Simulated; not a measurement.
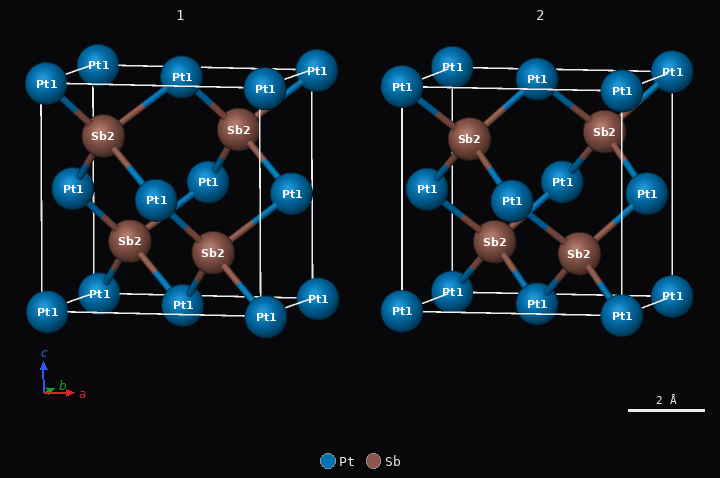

Two geometries of solid SbPt (built on the zincblende type): one is the relaxed structure, the other was perturbed away from it. The picture is a ball-and-stick view of the conventional cell (4 times the calculation's cell), seen from a free direction. Lengths and directions refer to the drawn axes.

Computed with DFT PBE, scalar-relativistic, plane waves, PAW. Set-up: plane-wave cutoff 420 eV; k-point mesh 12 × 12 × 12; occupations gaussian; smearing width 0.05 eV; no spin polarisation.

Question: Which one is perturbed?

Answer: Structure 1 is the perturbed one. The cell is strained by +1.9 % along [−1 −1 3], +0.1 % roughly along [2 2 1], −1.4 % roughly along [1 −1 0] (volume +0.5 %) and atoms are displaced by 0.15 Å relative to the cell: Pt1 0.15 Å roughly along [2 1 0], Sb2 0.15 Å roughly along [−2 −1 0]. No relaxation follows. It costs 191 meV per atom. The pressure goes from 0.1 to 3.0 GPa. The principal stresses (compression positive) are 16.3 GPa along [1 2 −2], −1.1 GPa along [2 −1 0], −6.3 GPa along [1 2 2]. The largest forces, 3 eV/Å, act on Pt1 and Sb2; on Pt1 it points roughly along [−2 −1 1]. The forces mostly point back along the displacements (cosine −0.96). Both are metals. Among the bonded contacts that change: Pt–Sb 2.603 → 2.382 to 2.825 Å. The space group (tolerance 0.01 Å) goes from F-43m (No. 216) to P1 (No. 1).

Run times: of two timed runs behind this (PBE single point; inputs of 2 atoms), the shorter needed 3.9 s of wall time and the longer 45 s, on 2 threads of Arm Neoverse V1. Launch command: `dft run input.yaml --threads 2 --pin off --max-ram 2662MiB --backend cpu --events-out ev --progress --plain --runs-dir out`. The hosts were shared, and the program was a development build.
